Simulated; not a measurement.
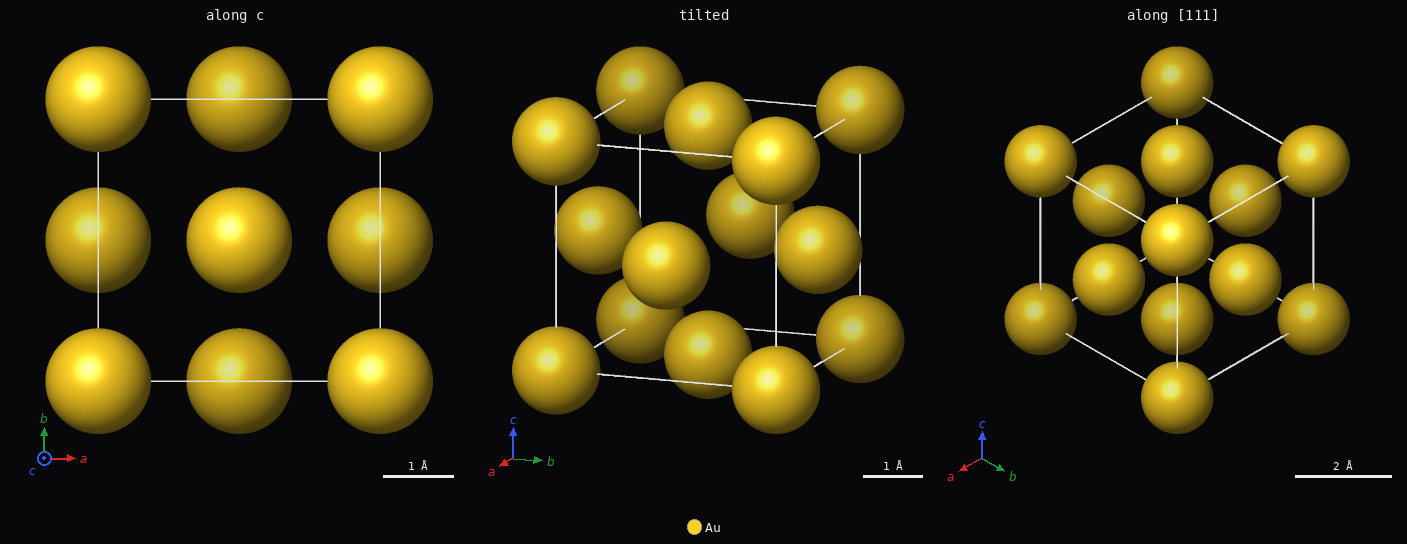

Spheres-only drawing of the structure, looking along the c axis, slightly off an axis and along [111]. The outline marks the conventional unit cell.

Unit-cell dimensions: a = 4.04 Å, b = 4.04 Å, c = 4.04 Å, α = 90.00°, β = 90.00°, γ = 90.00°.

How many atoms make up the cell?

Answer. 4 (gold), counting shared atoms by their share.

To which lattice type does it belong?

Answer. Face-centred cubic.

Which space group does it belong to?

Answer. Fm-3m (No. 225), with Au on 4a.

Origin of the cell: the standard structure of this element. The cell was then set to another volume. It was run through an electronic-structure code as a DFT input.

Cost: the LDA single point behind this needed 0.93 s (wall time) on 4 threads (processor not recorded). The program was a development build.
